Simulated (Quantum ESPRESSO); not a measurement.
Projected density-of-states run of TiCl2 (part 1 of 2)

- system: TiCl2 (3 atoms in the cell)
- method: Kohn-Sham DFT of a periodic cell, PBE, DFT+U, JTH 2.0 PBE, spin-polarised (Quantum ESPRESSO 7.5)

The structure was built on a prototype by a generator; it need not be a known phase.

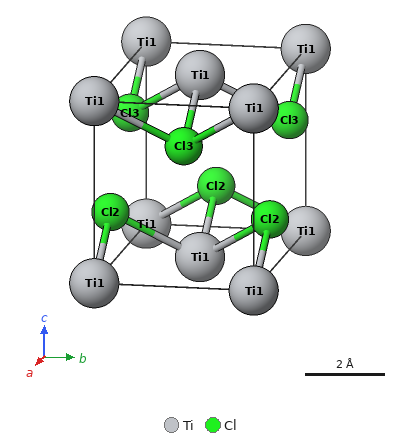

Fig. 1: The input geometry (ball-and-stick view of the cell 2 times as large as that of the calculation, set on its symmetry axes, seen slightly off an axis; atoms are numbered from 1 in the order of the input).

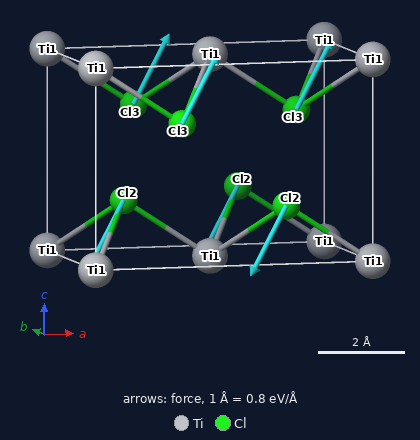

Fig. 2: Forces on the atoms as teal arrows (ball-and-stick view of the cell 2 times as large as that of the calculation, set on its symmetry axes, seen slightly off an axis; atoms are numbered from 1 in the order of the input); the smallest are left out. The largest act on Cl2, Cl3 (1.49 eV/Å). 

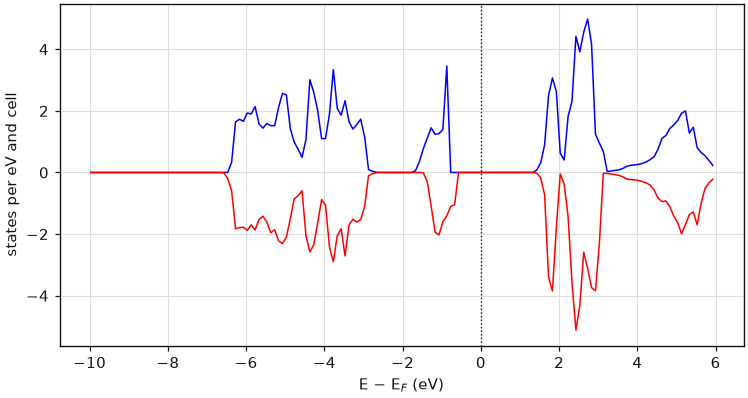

Fig. 3: Density of states from the levels on the mesh of the run, whose fine structure reflects that mesh, with energies from the Fermi level of the run (spin down drawn downwards). At the top of the window the curve may fall because the computed bands end.

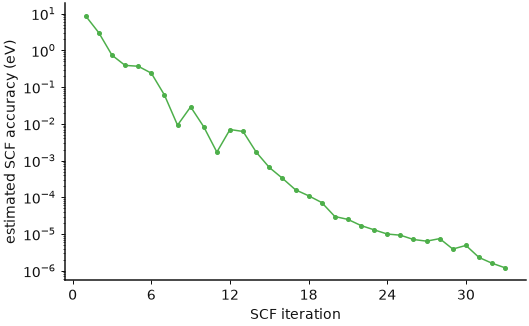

Fig. 4: Convergence of the self-consistent field: estimated SCF accuracy against the iteration. The field takes 33 iterations in all.

These pictures come from the run below.

**Input file**
```
&CONTROL
  calculation = 'scf'
  prefix = 'pwscf'
  outdir = './tmp'
  pseudo_dir = './pseudo'
  tprnfor = .true.
  disk_io = 'low'
/
&SYSTEM
  ibrav = 0
  nat = 3
  ntyp = 2
  ecutwfc = 36
  ecutrho = 216
  nbnd = 23
  occupations = 'smearing'
  smearing = 'gaussian'
  degauss = 0.00367493
  nspin = 2
  starting_magnetization(1) = 0
  starting_magnetization(2) = 0
  nosym = .true.
/
&ELECTRONS
  conv_thr = 1.2d-07
  electron_maxstep = 120
  mixing_beta = 0.3
  mixing_ndim = 12
  startingpot = 'file'
/
ATOMIC_SPECIES
Ti    47.8670 Ti.GGA_PBE-JTH.UPF
Cl    35.4500 Cl.GGA_PBE-JTH.UPF
CELL_PARAMETERS angstrom
   3.3620560100   -2.0610072100    0.0000000000
   3.3620560100    2.0610072100    0.0000000000
  -0.0033099900    0.0000000000    4.7412040000
ATOMIC_POSITIONS crystal
Ti     0.0000000000    0.0000000000    0.0000000000
Cl     0.6879000000    0.6879000000    0.2889000000
Cl     0.3121000000    0.3121000000    0.7111000000
K_POINTS automatic
3 3 2 0 0 0
HUBBARD {ortho-atomic}
U Ti-3d 3.0
```

**File nscf.in**
```
&CONTROL
  calculation = 'nscf'
  prefix = 'pwscf'
  outdir = './tmp'
  pseudo_dir = './pseudo'
  disk_io = 'low'
/
&SYSTEM
  ibrav = 0
  nat = 3
  ntyp = 2
  ecutwfc = 36
  ecutrho = 216
  nbnd = 23
  occupations = 'tetrahedra_opt'
  nspin = 2
  starting_magnetization(1) = 0
  starting_magnetization(2) = 0
  nosym = .true.
/
&ELECTRONS
  conv_thr = 1d-08
  electron_maxstep = 120
  mixing_beta = 0.3
  mixing_ndim = 12
  startingpot = 'file'
/
ATOMIC_SPECIES
Ti    47.8670 Ti.GGA_PBE-JTH.UPF
Cl    35.4500 Cl.GGA_PBE-JTH.UPF
CELL_PARAMETERS angstrom
   3.3620560100   -2.0610072100    0.0000000000
   3.3620560100    2.0610072100    0.0000000000
  -0.0033099900    0.0000000000    4.7412040000
ATOMIC_POSITIONS crystal
Ti     0.0000000000    0.0000000000    0.0000000000
Cl     0.6879000000    0.6879000000    0.2889000000
Cl     0.3121000000    0.3121000000    0.7111000000
K_POINTS automatic
5 5 3 0 0 0
HUBBARD {ortho-atomic}
U Ti-3d 3.0
```

**File projwfc.in**
```
&PROJWFC
  prefix = 'pwscf'
  outdir = './tmp'
  filpdos = 'p'
  Emin = -8
  Emax = 17
  DeltaE = 0.05
/
```

**File start.in**
```
&CONTROL
  calculation = 'scf'
  prefix = 'pwscf'
  outdir = './tmp'
  pseudo_dir = './pseudo'
  disk_io = 'nowf'
/
&SYSTEM
  ibrav = 0
  nat = 3
  ntyp = 2
  ecutwfc = 36
  ecutrho = 216
  nbnd = 23
  occupations = 'smearing'
  smearing = 'gaussian'
  degauss = 0.00367493
  nspin = 2
  starting_magnetization(1) = 0
  starting_magnetization(2) = 0
  nosym = .true.
/
&ELECTRONS
  conv_thr = 1.2d-07
  electron_maxstep = 1
  mixing_beta = 0.3
  mixing_ndim = 12
  scf_must_converge = .false.
/
ATOMIC_SPECIES
Ti    47.8670 Ti.GGA_PBE-JTH.UPF
Cl    35.4500 Cl.GGA_PBE-JTH.UPF
CELL_PARAMETERS angstrom
   3.3620560100   -2.0610072100    0.0000000000
   3.3620560100    2.0610072100    0.0000000000
  -0.0033099900    0.0000000000    4.7412040000
ATOMIC_POSITIONS crystal
Ti     0.0000000000    0.0000000000    0.0000000000
Cl     0.6879000000    0.6879000000    0.2889000000
Cl     0.3121000000    0.3121000000    0.7111000000
K_POINTS automatic
3 3 2 0 0 0
HUBBARD {ortho-atomic}
U Ti-3d 3.0
```

Launched with:
```bash
OMP_NUM_THREADS=1 pw.x -in start.in > start.out
cp occup.txt tmp/pwscf.save/occup.txt
OMP_NUM_THREADS=1 pw.x -in pw.in > pw.out
OMP_NUM_THREADS=1 pw.x -in nscf.in > nscf.out
OMP_NUM_THREADS=1 projwfc.x -in projwfc.in > projwfc.out
```

**What the program printed**
```
This program is part of the open-source Quantum ESPRESSO suite
     for quantum simulation of materials; please cite
         "P. Giannozzi et al., J. Phys.:Condens. Matter 21 395502 (2009);
         "P. Giannozzi et al., J. Phys.:Condens. Matter 29 465901 (2017);
         "P. Giannozzi et al., J. Chem. Phys. 152 154105 (2020);
          URL
     in publications or presentations arising from this work. More details at

     file Ti.GGA_PBE-JTH.UPF: wavefunction(s)  4S 3P 0P 3D 0D renormalized
     file Cl.GGA_PBE-JTH.UPF: wavefunction(s)  3S 0S 3P 0P renormalized

     G-vector sticks info
     --------------------
     sticks:   dense  smooth     PW     G-vecs:    dense   smooth      PW
     Sum         855     571    173                23843    12941    2211

     Using Slab Decomposition

     bravais-lattice index     =            0
     lattice parameter (alat)  =       7.4521  a.u.
     unit-cell volume          =     443.4041 (a.u.)^3
     number of atoms/cell      =            3
     number of atomic types    =            2
     number of electrons       =        26.00
     number of Kohn-Sham states=           23
     kinetic-energy cutoff     =      36.0000  Ry
     charge density cutoff     =     216.0000  Ry
     scf convergence threshold =      1.2E-07
     mixing beta               =       0.3000
     number of iterations used =           12  plain     mixing
     Exchange-correlation= SLA PW PBX PBC
                           (   1   4   3   4   0   0   0)
     Hubbard projectors: ortho-atomic
     Hubbard parameters of DFT+U (Dudarev formulation) in eV:
     U(Ti-3d) =  3.0000

     Internal variables: lda_plus_u =T, lda_plus_u_kind = 0

     Internal variables: orbital_resolved =F, hub_pot_fix =F, apply_U = F

     celldm(1)=   7.452130  celldm(2)=   0.000000  celldm(3)=   0.000000
     celldm(4)=   0.000000  celldm(5)=   0.000000  celldm(6)=   0.000000

     crystal axes: (cart. coord. in units of alat)
               a(1) = (   0.852557  -0.522634   0.000000 )
               a(2) = (   0.852557   0.522634   0.000000 )
               a(3) = (  -0.000839   0.000000   1.202284 )

     reciprocal axes: (cart. coord. in units 2 pi/alat)
               b(1) = (  0.586471 -0.956692  0.000409 )
               b(2) = (  0.586471  0.956692  0.000409 )
               b(3) = ( -0.000000  0.000000  0.831750 )

     PseudoPot. # 1 for Ti read from file:
     Ti.GGA_PBE-JTH.UPF
     Pseudo is Projector augmented-wave + core cor, Zval = 12.0
     Generated using ATOMPAW code
     Shape of augmentation charge: BESSEL
     Using radial grid of 1024 points,  6 beta functions with:
                l(1) =   0
                l(2) =   0
                l(3) =   1
                l(4) =   1
                l(5) =   2
                l(6) =   2
     Q(r) pseudized with 0 coefficients

     PseudoPot. # 2 for Cl read from file:
     Cl.GGA_PBE-JTH.UPF
     Pseudo is Projector augmented-wave + core cor, Zval =  7.0
     Generated using ATOMPAW code
     Shape of augmentation charge: SINC**2
     Using radial grid of 1004 points,  4 beta functions with:
                l(1) =   0
                l(2) =   0
                l(3) =   1
                l(4) =   1
     Q(r) pseudized with 0 coefficients

     atomic species   valence    mass     pseudopotential
     Ti               12.00    47.86700     Ti( 1.00)
     Cl                7.00    35.45000     Cl( 1.00)

     Starting magnetic structure
     atomic species   magnetization
     Ti              0.000
     Cl              0.000

     No symmetry found

   Cartesian axes

     site n.     atom                  positions (alat units)
         1        Ti     tau(   1) = (   0.0000000   0.0000000   0.0000000  )
         2        Cl     tau(   2) = (   1.1727053  -0.0000000   0.3473399  )
         3        Cl     tau(   3) = (   0.5315692  -0.0000000   0.8549442  )

     number of k points=    10  Gaussian smearing, width (Ry)=  0.0037
                       cart. coord. in units 2pi/alat
        k(    1) = (   0.0000000   0.0000000   0.0000000), wk =   0.0555556
        k(    2) = (   0.0000000   0.0000000  -0.4158751), wk =   0.0555556
        k(    3) = (   0.1954904   0.3188973   0.0001365), wk =   0.1111111
        k(    4) = (   0.1954904   0.3188973  -0.4157386), wk =   0.1111111
        k(    5) = (   0.1954904  -0.3188973   0.0001365), wk =   0.1111111
        k(    6) = (   0.1954904  -0.3188973  -0.4157386), wk =   0.1111111
        k(    7) = (   0.3909807   0.0000000   0.0002730), wk =   0.1111111
        k(    8) = (   0.3909807   0.0000000  -0.4156021), wk =   0.1111111
        k(    9) = (  -0.0000000  -0.6377945  -0.0000000), wk =   0.1111111
        k(   10) = (  -0.0000000  -0.6377945  -0.4158751), wk =   0.1111111

     Dense  grid:    23843 G-vectors     FFT dimensions: (  36,  36,  45)

     Smooth grid:    12941 G-vectors     FFT dimensions: (  30,  30,  36)

     Check: negative core charge=   -0.000044
     Generating pointlists ...
     new r_m :   0.2622 (alat units)  1.9541 (a.u.) for type    1
     new r_m :   0.2622 (alat units)  1.9541 (a.u.) for type    2

     The initial density is read from file :
     ./tmp/pwscf.save/charge-density

     negative rho (up, down):  8.869E-02 8.844E-02

     STARTING HUBBARD OCCUPATIONS:

     =================== HUBBARD OCCUPATIONS ===================
     ------------------------ ATOM    1 ------------------------
     Tr[ns(  1)] (up, down, total) =   1.00000  1.00000  2.00000
     Atomic magnetic moment for atom   1 =   0.00000
     SPIN  1
     eigenvalues:
       0.000  0.000  0.000  0.000  1.000
     eigenvectors (columns):
       1.000  0.000  0.000  0.000  0.000
       0.000  0.000  0.000  0.000  1.000
       0.000  1.000  0.000  0.000  0.000
       0.000  0.000  1.000  0.000  0.000
       0.000  0.000  0.000  1.000  0.000
     occupation matrix ns (before diag.):
       0.000  0.000  0.000  0.000  0.000
       0.000  1.000  0.000  0.000  0.000
       0.000  0.000  0.000  0.000  0.000
       0.000  0.000  0.000  0.000  0.000
       0.000  0.000  0.000  0.000  0.000
     SPIN  2
     eigenvalues:
       0.000  0.000  0.000  0.000  1.000
     eigenvectors (columns):
       1.000  0.000  0.000  0.000  0.000
       0.000  0.000  0.000  0.000  1.000
       0.000  1.000  0.000  0.000  0.000
       0.000  0.000  1.000  0.000  0.000
       0.000  0.000  0.000  1.000  0.000
     occupation matrix ns (before diag.):
       0.000  0.000  0.000  0.000  0.000
       0.000  1.000  0.000  0.000  0.000
       0.000  0.000  0.000  0.000  0.000
       0.000  0.000  0.000  0.000  0.000
       0.000  0.000  0.000  0.000  0.000

     Number of occupied Hubbard levels =    2.0000

     Atomic wfc used for Hubbard projectors are orthogonalized

     Starting wfcs are   34 randomized atomic wfcs

     Self-consistent Calculation

     iteration #  1     ecut=    36.00 Ry     beta= 0.30
     Davidson diagonalization with overlap
     c_bands:  1 eigenvalues not converged
     c_bands:  2 eigenvalues not converged
     c_bands:  2 eigenvalues not converged
     c_bands:  1 eigenvalues not converged
     c_bands:  1 eigenvalues not converged
     c_bands:  1 eigenvalues not converged
     c_bands:  1 eigenvalues not converged
     c_bands:  1 eigenvalues not converged
     ethr =  1.00E-05,  avg # of iterations = 17.6

     =================== HUBBARD OCCUPATIONS ===================
     ------------------------ ATOM    1 ------------------------
     Tr[ns(  1)] (up, down, total) =   1.39579  1.39943  2.79522
     Atomic magnetic moment for atom   1 =  -0.00363
     SPIN  1
     eigenvalues:
       0.064  0.086  0.149  0.214  0.882
     eigenvectors (columns):
       0.836  0.365 -0.282 -0.192  0.228
       0.164 -0.203 -0.070 -0.526 -0.806
       0.271 -0.443  0.718 -0.334  0.322
      -0.443  0.445 -0.020 -0.728  0.274
      -0.069 -0.657 -0.632 -0.212  0.345
     occupation matrix ns (before diag.):
       0.122 -0.135  0.049  0.076  0.080
      -0.135  0.639 -0.188 -0.125 -0.204
       0.049 -0.188  0.214  0.103  0.069
       0.076 -0.125  0.103  0.210  0.095
       0.080 -0.204  0.069  0.095  0.212
     SPIN  2
     eigenvalues:
       0.068  0.081  0.152  0.219  0.880
     eigenvectors (columns):
       0.961  0.082 -0.138 -0.192  0.120
      -0.003 -0.316  0.058 -0.631 -0.706
       0.024 -0.521  0.641 -0.246  0.506
      -0.226  0.631  0.013 -0.670  0.319
      -0.159 -0.473 -0.752 -0.234  0.361
     occupation matrix ns (before diag.):
       0.087 -0.051  0.048  0.051  0.050
      -0.051  0.534 -0.261 -0.121 -0.186
       0.048 -0.261  0.323  0.152  0.120
       0.051 -0.121  0.152  0.224  0.112
       0.050 -0.186  0.120  0.112  0.232

     Number of occupied Hubbard levels =    2.7952

     negative rho (up, down):  8.641E-02 8.621E-02

     total energy              =    -342.36618499 Ry
     estimated scf accuracy    <       0.63093416 Ry

     total magnetization       =     0.01 Bohr mag/cell
     absolute magnetization    =     0.23 Bohr mag/cell

     iteration #  2     ecut=    36.00 Ry     beta= 0.30
     Davidson diagonalization with overlap
     ethr =  2.43E-03,  avg # of iterations =  1.0

     negative rho (up, down):  8.520E-02 8.504E-02

     total energy              =    -342.36959751 Ry
     estimated scf accuracy    <       0.22360497 Ry

     total magnetization       =     0.00 Bohr mag/cell
     absolute magnetization    =     0.30 Bohr mag/cell

     iteration #  3     ecut=    36.00 Ry     beta= 0.30
     Davidson diagonalization with overlap
     ethr =  8.60E-04,  avg # of iterations =  1.1

     negative rho (up, down):  8.505E-02 8.490E-02

     total energy              =    -342.40361025 Ry
     estimated scf accuracy    <       0.05460480 Ry

     total magnetization       =     0.00 Bohr mag/cell
     absolute magnetization    =     0.49 Bohr mag/cell

     iteration #  4     ecut=    36.00 Ry     beta= 0.30
     Davidson diagonalization with overlap
     ethr =  2.10E-04,  avg # of iterations =  1.9

     negative rho (up, down):  8.521E-02 8.508E-02

     total energy              =    -342.42535029 Ry
     estimated scf accuracy    <       0.02832683 Ry

     total magnetization       =     0.00 Bohr mag/cell
     absolute magnetization    =     0.71 Bohr mag/cell

     iteration #  5     ecut=    36.00 Ry     beta= 0.30
     Davidson diagonalization with overlap
     ethr =  1.09E-04,  avg # of iterations =  1.2

     negative rho (up, down):  8.528E-02 8.520E-02

     total energy              =    -342.45154756 Ry
     estimated scf accuracy    <       0.02741711 Ry

     total magnetization       =     0.00 Bohr mag/cell
     absolute magnetization    =     0.86 Bohr mag/cell

     iteration #  6     ecut=    36.00 Ry     beta= 0.30
     Davidson diagonalization with overlap
     ethr =  1.05E-04,  avg # of iterations =  1.5

     negative rho (up, down):  8.511E-02 8.509E-02

     total energy              =    -342.47579745 Ry
     estimated scf accuracy    <       0.01791001 Ry

     total magnetization       =     0.00 Bohr mag/cell
     absolute magnetization    =     1.04 Bohr mag/cell

     iteration #  7     ecut=    36.00 Ry     beta= 0.30
     Davidson diagonalization with overlap
     ethr =  6.89E-05,  avg # of iterations =  2.0

     negative rho (up, down):  8.525E-02 8.528E-02

     total energy              =    -342.48531218 Ry
     estimated scf accuracy    <       0.00448632 Ry

     total magnetization       =    -0.00 Bohr mag/cell
     absolute magnetization    =     1.12 Bohr mag/cell

     iteration #  8     ecut=    36.00 Ry     beta= 0.30
     Davidson diagonalization with overlap
     ethr =  1.73E-05,  avg # of iterations =  3.6

     negative rho (up, down):  8.534E-02 8.534E-02

     total energy              =    -342.48624665 Ry
     estimated scf accuracy    <       0.00067413 Ry

     total magnetization       =    -0.00 Bohr mag/cell
     absolute magnetization    =     1.15 Bohr mag/cell

     iteration #  9     ecut=    36.00 Ry     beta= 0.30
     Davidson diagonalization with overlap
     ethr =  2.59E-06,  avg # of iterations =  4.5

     negative rho (up, down):  8.532E-02 8.534E-02

     total energy              =    -342.48775017 Ry
     estimated scf accuracy    <       0.00215612 Ry

     total magnetization       =    -0.00 Bohr mag/cell
     absolute magnetization    =     1.14 Bohr mag/cell

     iteration # 10     ecut=    36.00 Ry     beta= 0.30
     Davidson diagonalization with overlap
     ethr =  2.59E-06,  avg # of iterations =  2.0

     negative rho (up, down):  8.531E-02 8.535E-02

     total energy              =    -342.48838238 Ry
     estimated scf accuracy    <       0.00061169 Ry

     total magnetization       =     0.00 Bohr mag/cell
     absolute magnetization    =     1.14 Bohr mag/cell

     iteration # 11     ecut=    36.00 Ry     beta= 0.30
     Davidson diagonalization with overlap
     ethr =  2.35E-06,  avg # of iterations =  2.0

     negative rho (up, down):  8.528E-02 8.531E-02

     total energy              =    -342.48791301 Ry
     estimated scf accuracy    <       0.00012373 Ry

     total magnetization       =     0.00 Bohr mag/cell
     absolute magnetization    =     1.15 Bohr mag/cell

     iteration # 12     ecut=    36.00 Ry     beta= 0.30
     Davidson diagonalization with overlap
     ethr =  4.76E-07,  avg # of iterations =  2.2

     negative rho (up, down):  8.528E-02 8.532E-02

     total energy              =    -342.48825451 Ry
     estimated scf accuracy    <       0.00051357 Ry

     total magnetization       =    -0.00 Bohr mag/cell
     absolute magnetization    =     1.14 Bohr mag/cell

     iteration # 13     ecut=    36.00 Ry     beta= 0.30
     Davidson diagonalization with overlap
     ethr =  4.76E-07,  avg # of iterations =  1.1

     negative rho (up, down):  8.529E-02 8.533E-02

     total energy              =    -342.48856918 Ry
     estimated scf accuracy    <       0.00045392 Ry

     total magnetization       =    -0.00 Bohr mag/cell
     absolute magnetization    =     1.14 Bohr mag/cell

     iteration # 14     ecut=    36.00 Ry     beta= 0.30
     Davidson diagonalization with overlap
     ethr =  4.76E-07,  avg # of iterations =  2.0
```

Cost: the Quantum ESPRESSO run behind this (3 atoms in its input) took 99 s of wall time on one thread of Arm Neoverse V2. The host was shared, so the time is rough.
